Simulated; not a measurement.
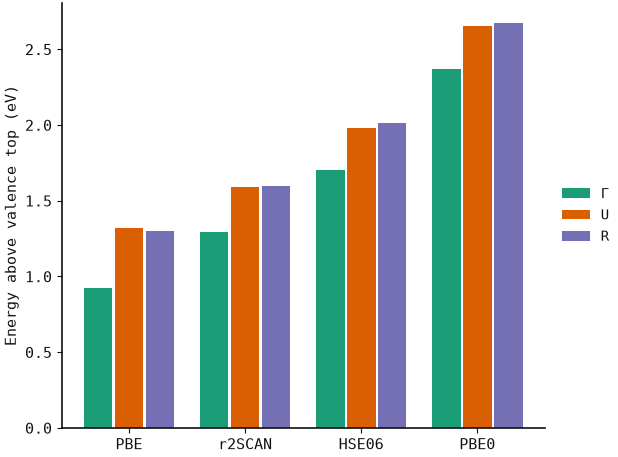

Lowest conduction level at each named k point, counted from the valence-band top at Γ, by several methods on one cell of Ga$_{2}$AsP (ordered alloy on wurtzite lattice), space group Pmn2_1, 8 atoms in the cell, relaxed with r2SCAN; a = 3.92 Å, b = 6.78 Å, c = 6.46 Å, α = 90.00°, β = 90.00°, γ = 90.00°. All runs are without spin-orbit coupling and carry no moments. In reduced coordinates of the cell that was run, U is (−0.5, −0.5, 0) and R is (−0.5, −0.5, −0.5).

**Does PBE0 shift these levels rigidly from PBE?**

The shifts are +1.45 eV at Γ, +1.33 eV at U and +1.37 eV at R, and at points that aren't plotted +1.38 eV (Y), +1.41 eV (Z), +1.44 eV (T), +1.34 eV (X) and +1.45 eV (S): over the named points that both runs hold, a spread of 0.12 eV on a mean of 1.40 eV, so one shift describes them well.

**How do the methods rank at Γ?**

From low to high: PBE 0.92, r2SCAN 1.29, HSE06 1.70, PBE0 2.37 eV.

**Do the methods agree on which of these conduction levels is lowest?**

Yes: all put it at Γ.

```csv
method,program,Γ (eV),U (eV),R (eV)
PBE,unnamed code,0.92,1.32,1.30
r2SCAN,unnamed code,1.29,1.59,1.60
HSE06,unnamed code,1.70,1.98,2.01
PBE0,unnamed code,2.37,2.65,2.67
```

Settings. PBE: built-in PAW set, 6×4×4 k mesh, 420 eV cutoff, Fermi-Dirac smearing of 0.02 eV. r2SCAN: built-in PAW set, 6×4×4 k mesh, 500 eV cutoff, fixed occupations. HSE06: built-in PAW set, 4×2×2 k mesh, 420 eV cutoff, fixed occupations. PBE0: built-in PAW set, 4×2×2 k mesh, 420 eV cutoff, fixed occupations.

Spin-orbit coupling is left out, which matters for As. The cell was built by a generator and needn't be a form met in nature. r2SCAN, HSE06 and PBE0: the PAW data sets were made with another functional. LDA, GGA and most meta-GGA functionals understate gaps. HSE06 and PBE0: the k mesh is coarse, so the values aren't converged, least of all with exact exchange. In reduced coordinates of the cell that was run, Y is (0, 0, −0.5), Z is (0, −0.5, 0), T is (0, −0.5, −0.5), X is (−0.5, 0, 0) and S is (−0.5, 0, −0.5).

Wall time of the runs with 8 atoms in the input: r2SCAN single point, 22 s; PBE band structure, 27 s; PBE0 single point, 1.7 min; HSE06 single point, 1.7 min. They ran on 4 threads of Arm Neoverse V2. Launch command: `dft run input.yaml --threads 4 --pin off --max-ram 6451MiB --backend cpu --events-out ev --progress --plain --runs-dir out`. The times give a sense of scale, and aren't a controlled comparison. The hosts were shared, so the times are rough. The program was a development build.
